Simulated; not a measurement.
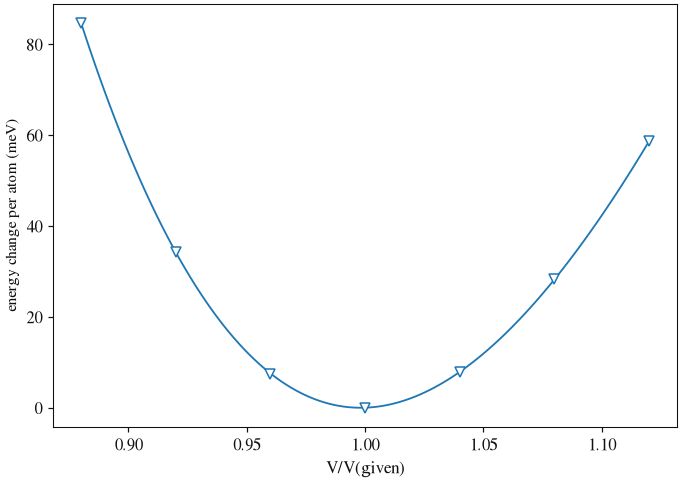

The plot gives the computed energy change per atom against V/V(given) for As, space group Fm-3m (No. 225).

Starting cell:
```
As
1.0
     0.00000    2.13050    2.13050
     2.13050    0.00000    2.13050
     2.13050    2.13050    0.00000
As
1
Cartesian
  0.0000 0.0000 0.0000
```

Method: plane-wave DFT, scalar-relativistic PAW made under PBE with cores redone for the functional, no dispersion; the given relaxed cell is scaled uniformly, energy at zero smearing counts from the unscaled cell, pressure at the given Fermi-Dirac smearing is positive in compression. Level: PBE, no spin polarisation.

```csv
setting,value
wave cutoff,420 eV
smearing width,0.1 eV
k mesh,21×21×21
```

V(given) is 19.34 Å³/atom.

From this curve and the settings, what does the calculation give for the pressure at the same points?

The pressure falls from 13.26 GPa at V/V(given) 0.88 to −7.09 GPa at 1.12, and changes sign near 1.00.

```csv
V/V(given),pressure (GPa)
0.88,13.26
0.92,7.86
0.96,3.47
1.00,-0.07
1.04,-2.92
1.08,-5.23
1.12,-7.09
```

Cost: 7 timed runs behind this (PBE equation of state) took 5.9 to 7.7 s of wall time each (median 6.6 s), on one thread (processor not recorded). The program was a development build.
